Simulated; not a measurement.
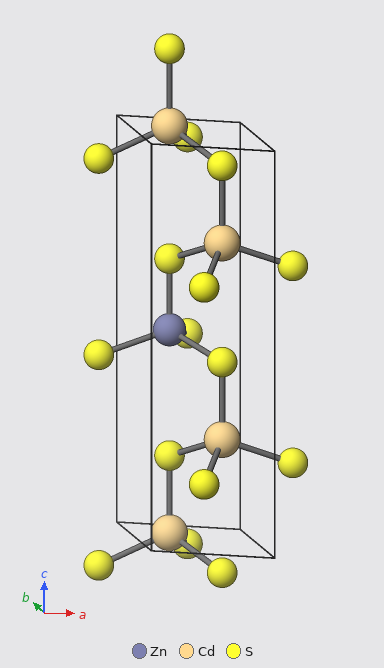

Ball-and-stick drawing of the structure, looking slightly off an axis. The edges of the conventional unit cell are marked. Some neighbours outside the box are added. Cell: a = 4.10 Å, b = 4.10 Å, c = 13.48 Å, α = 90.00°, β = 90.00°, γ = 120.00°.

The structure was taken from a structure type filled with these elements by a generator (whether the compound takes this form wasn't checked). Earlier steps of the study, as a rule a relaxation of our own, may have changed the cell and positions, so they can lie some per cent off the listed ones. It was run through an electronic-structure code as a DFT input.

**Summary of the structure:**

It has the composition ZnCd3S4. It belongs to space group P3m1 (No. 156) and has a primitive hexagonal lattice. Atoms per cell: 8 (1 Zn, 3 Cd, 4 S). The coordination shell of Zn holds four S in a tetrahedral arrangement at about 2.4 to 2.5 Å. About every Cd there are four S in a tetrahedral arrangement at about 2.5 Å. Numbers of contacts at bonding distance: S 4. The bonds build a three-dimensional framework.

The calculation: DFT PBE, scalar-relativistic, plane waves, PAW, with plane waves up to 420 eV, a 12×12×2 k-point grid, Gaussian smearing of 0.02 eV, no spin polarisation.

**Does it come out as a metal, or with a gap?**

A semiconductor at this level, with a gap of 1.19 eV, direct.

**List the Bader charges.**

Zn +0.90 e; Cd +0.86 e; S -0.89 to -0.86 e.

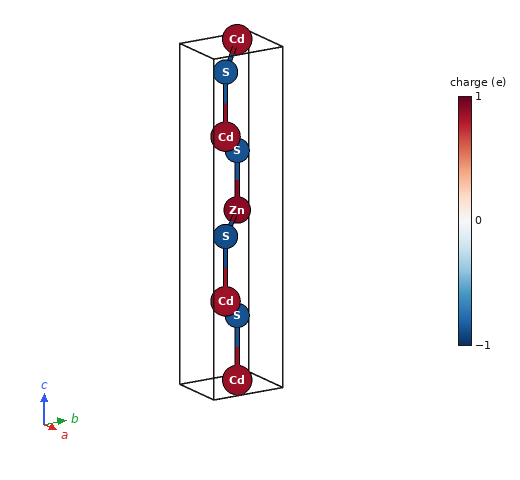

The atoms coloured by those charges. The run's cell of 8 atoms is drawn.

**Do the forces and the stress vanish for this geometry?**

Yes. All forces vanish to within 0.01 eV/Å. The pressure is 0.0 GPa, close to zero.

Timing: a run of the PBE single point behind this (8 atoms in its input) took 90 s of wall time on 4 threads of Arm Neoverse V2, with a peak memory of 1.3 GiB. The command was `dft run input.yaml --threads 4 --pin off --max-ram 8192MiB --backend cpu --events-out ev --progress --plain --runs-dir out`. The host was shared with other jobs. The program was a development build.
